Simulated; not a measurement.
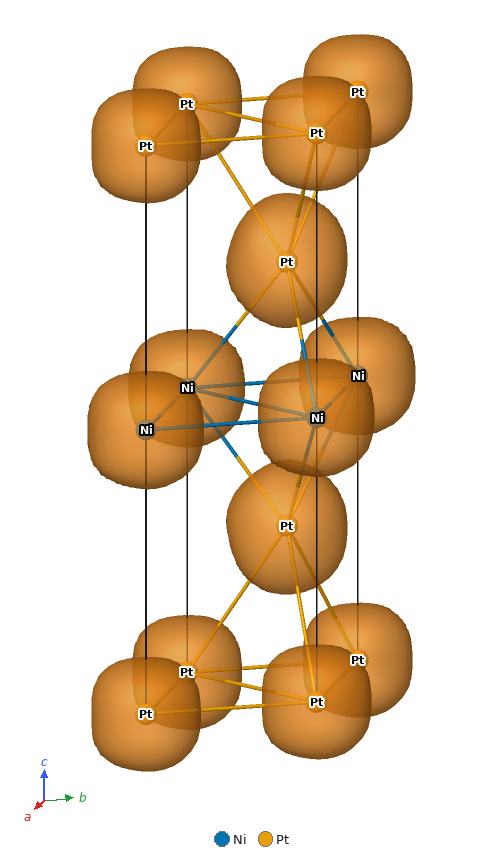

NiPt3. Isosurface of the magnetisation density (up minus down) at +0.02 e/Å³ (orange), seen slightly off an axis. Sticks mark near contacts.

Space group P-6m2; a structure generated by program, which may or may not match a known phase; spin-polarised.

These are results of an electronic-structure code, DFT PBE, scalar-relativistic, plane waves, PAW, not measurements.

### Where is the spin, and how is it ordered?

The spin density sits on Ni: +0.9 μB in one cell of 4 atoms, with smaller moments on other sites: Pt (up to +0.24 μB): parallel moments (a ferromagnetic arrangement) in this solution. The cell of the calculation (4 atoms) carries 1.5 μB of net spin moment.

Cost: the PBE cell relaxation behind this (4 atoms in its input) took 2.8 min of wall time on 4 threads of Arm Neoverse V1, with a peak memory of 0.84 GiB. The host was shared with other jobs. The program was a development build.
